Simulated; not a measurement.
SnSe

Input

```
crystal:
  lattice:
    - [4.8078448123, 0.0, 0.0]
    - [-2.4039224062, 4.1637157449, 0.0]
    - [0.0, 0.0, 5.8489403994]
  atoms:
    - { symbol: Sn, position: [0.3333333333, 0.6666666667, -0.0622102697] }
    - { symbol: Sn, position: [0.6666666667, 0.3333333333, 0.4377897303] }
    - { symbol: Se, position: [0.3333333333, 0.6666666667, 0.4372102697] }
    - { symbol: Se, position: [0.6666666667, 0.3333333333, 0.9372102697] }
kpoints:
  mp_grid: { grid: [6, 6, 4] }
  band_path:
    path:
      - [0.0, 0.0, 0.0]
      - [0.5, 0.0, 0.0]
      - [0.3333333333, 0.3333333333, 0.0]
      - [0.0, 0.0, 0.5]
      - [0.5, 0.0, 0.5]
      - [0.3333333333, 0.3333333333, 0.5]
      - [0.316406, 0.333333, 0.497396]
      - [0.315755, 0.331055, 0.497396]
    npoints: 1
hamiltonian:
  xc: r2scan
scf:
  occupations: { method: fermi_dirac, width: 0.02 }
  n_extra_bands: 5
output:
  forces: true
  stress: true
  eigenvalues: true
  write_density: true
  write_potential: true
  elf: true
  volumetric_format: npy
```

Command:

```sh
dft run input.yaml --threads 4 --pin off --max-ram 3686MiB --backend cpu --events-out ev --progress --plain --runs-dir out
```

Below, planes, directions and counts refer to the conventional cell (a = 4.81 Å, b = 4.81 Å, c = 5.85 Å, α = 90.00°, β = 90.00°, γ = 120.00°).

Space group P6₃/mmc (the run itself found P63mc); started from the wurtzite prototype, which need not be the ambient phase; changed on purpose from its base cell (hydrostatic strain -5.3%); computed pressure about 8 GPa in this cell.

Level of theory: DFT, r2SCAN, plane waves, PAW.

In a PAW calculation such maps are meaningful between the atoms, not at the nuclei.

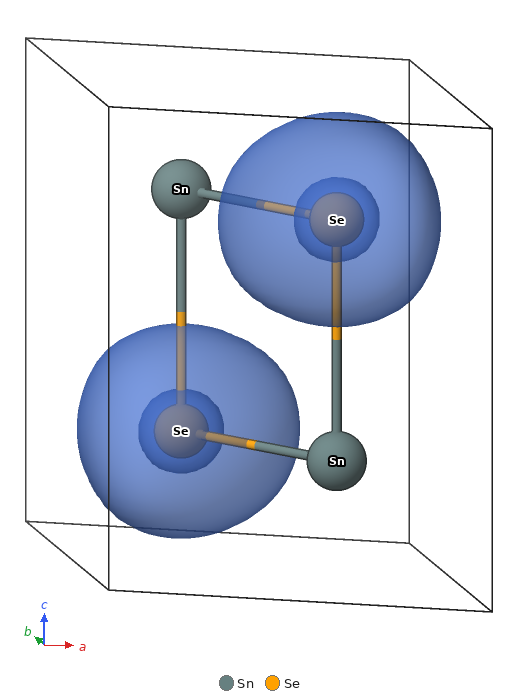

Figure 1. Isosurface of the electron localisation function at 0.6 (blue), seen slightly off an axis. Core shells and regions of very low density are left out. Sticks mark near contacts.

### What do the ELF domains correspond to?

The surface consists of two regions wrapped around Se (the valence shell of each), counted in one cell of 4 atoms. Regions shared between cells count once.


Sn–Se (2.78 Å): the ELF is about 0.45 at the midpoint. Sn–Se (2.92 Å): the ELF is about 0.45 at the midpoint and 0.30 at its lowest between the atoms.

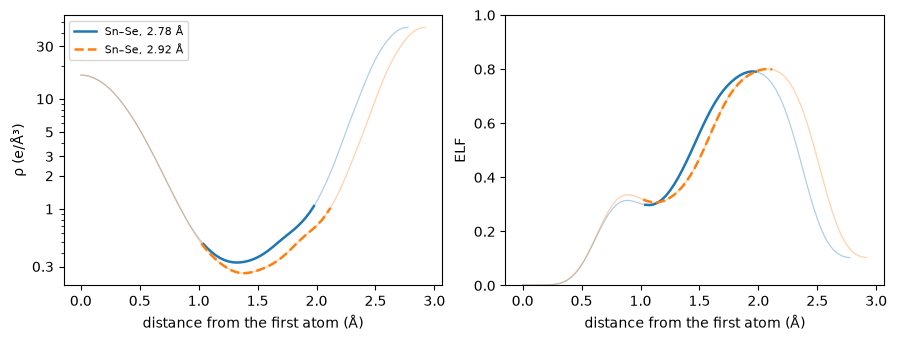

Figure 2. Valence charge density (pseudo) and electron localisation function along straight lines between neighbouring atoms. Thin, pale parts lie inside the atomic spheres.

### What can be read from the curves?

Sn–Se (2.78 Å): ρ at the midpoint is about 0.33 e/Å³; the ELF is about 0.45 at the midpoint.
Sn–Se (2.92 Å): ρ at the midpoint is about 0.27 e/Å³; the ELF is about 0.45 at the midpoint and 0.30 at its lowest between the atoms.

The r2SCAN single point behind this (4 atoms in its input) took 14 s of wall time on 4 threads of Arm Neoverse N1, with a peak memory of 0.66 GiB. The host was shared, and the program was a development build.
